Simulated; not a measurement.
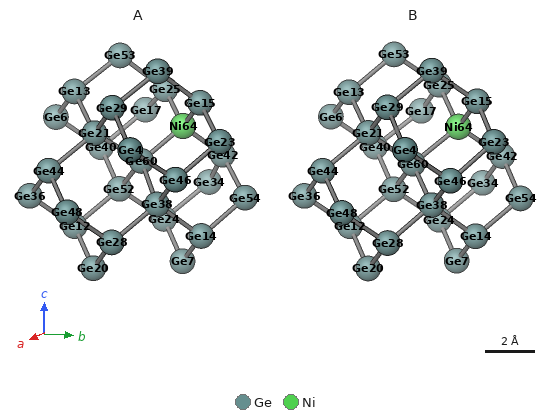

Two geometries of a defect cell of composition Ge63Ni, drawn at one scale. One is the start of a relaxation, the other its converged end. A ball-and-stick model of the atoms within 5.0 Å of the atom that moves most (axes of the cell of the calculation (origin shifted)), seen slightly off an axis.

Computed with an electronic-structure code, DFT, PBEsol, PAW, plane waves. Settings: plane-wave cutoff 420 eV; k-point mesh 1 × 1 × 1; mesh shifted by (0.25, 0.25, 0.25); no spin polarisation; atoms relaxed in a fixed cell; force threshold 0.03 eV/Å; at most 80 steps.

Which one is relaxed?

Answer. Structure A is the relaxed one. The energy falls by 1.111 eV per cell of the calculation in 3 geometry steps. The largest force component goes from 1.2 to 0.011 eV/Å. Ge60 moves most: 0.22 Å along [−2 1 1]. Largest moves by element: Ge 0.22 Å, Ni 0.06 Å. The lattice vectors keep their values. Among the contacts that change: Ge15–Ni64 2.466 → 2.244 Å, Ge60–Ni64 2.481 → 2.272 Å, Ge25–Ni64 2.471 → 2.272 Å, Ge42–Ni64 2.416 → 2.272 Å. Bond angles that change, for instance: Ge52–Ge60–Ni64 109.7° → 117.6°, Ge21–Ge60–Ge38 109.6° → 103.8°, Ge44–Ge21–Ge60 108.3° → 113.1°.

Limits of the set-up: an element that often carries a moment was run without spin polarisation.

Time and hardware: the PBEsol relaxation behind this (64 atoms in its input) took 4.3 s of wall time on one NVIDIA GB200 GPU, with 8 threads of Arm Neoverse V2. Command: `dft run in.yaml --threads 8 --pin off --max-ram 118750MiB --runs-dir r --events-out ev --progress --plain --backend cuda --devices 0, --max-vram 170GiB`. The host was shared, so the time is rough. The program was a development build.
